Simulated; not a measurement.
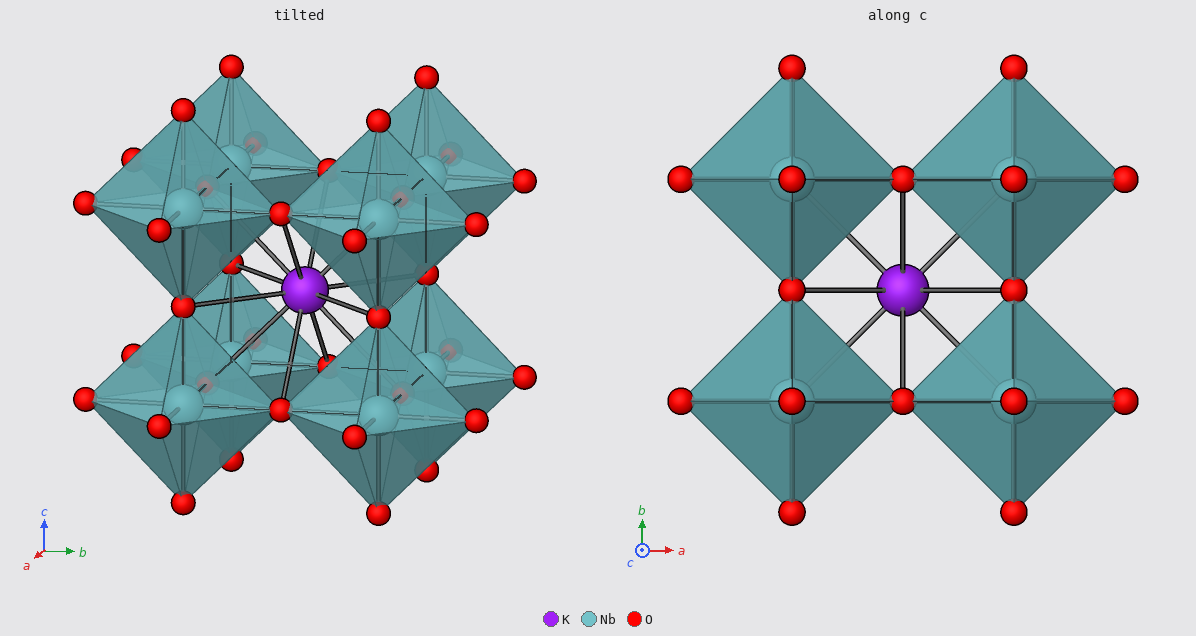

Polyhedral drawing of the structure, looking slightly off an axis and along the c axis. The conventional unit cell is drawn as a box. Some atoms of the next cells are drawn as well. Cell: a = 4.05 Å, b = 4.05 Å, c = 4.05 Å, α = 90.00°, β = 90.00°, γ = 90.00°.

Shown is a generated cell, made by putting these elements into a known structure type (the compound may or may not exist in this form), as it stood before any relaxation. It went into a calculation with the program.

### Characterise what is shown.

It has the composition KNbO₃. The symmetry is that of Pm-3m (No. 221), on a primitive cubic lattice. The prototype is cubic perovskite. Counting shared atoms by their share gives 1 K, 1 Nb, 3 O, or 5 atoms. The polyhedra are NbO6 octahedra; they share corners. K bonds to twelve O in a cuboctahedral arrangement at about 2.9 Å. Around each Nb lie six O in an octahedral arrangement at about 2.0 Å. Each O atom is coordinated by four K and two Nb in a distorted octahedral arrangement (about 2.9 Å to K, 2.0 Å to Nb).

All computed values are from DFT, PAW plane waves, PBE. Settings: plane waves up to 420 eV, a 6×6×6 k-point mesh, cold smearing of 0.083 eV, no spin polarisation.

### Metal or not?

A semiconductor at this level, with a gap of 1.49 eV on the k-mesh.

### Predict the Bader charges.

K +0.83 e; Nb +2.74 e; O -1.19 e.

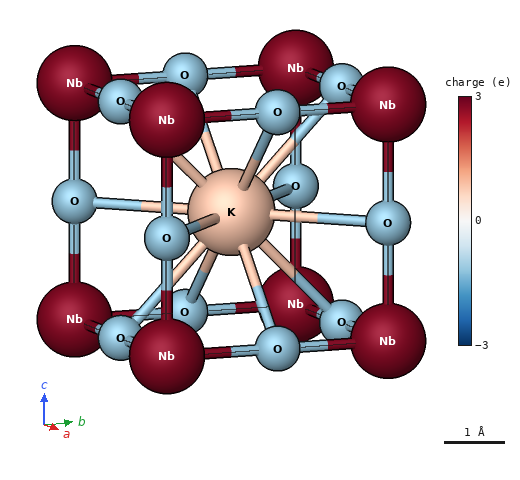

The atoms coloured by those charges. The run's cell of 5 atoms is drawn.

### Is this an equilibrium geometry for the method given?

No. All forces vanish to within 0.01 eV/Å. The pressure is -3.4 GPa, so the cell would contract.

Timing: the run behind this (5 atoms in its input) took 33 s on one thread (processor not recorded). The program was a development build.
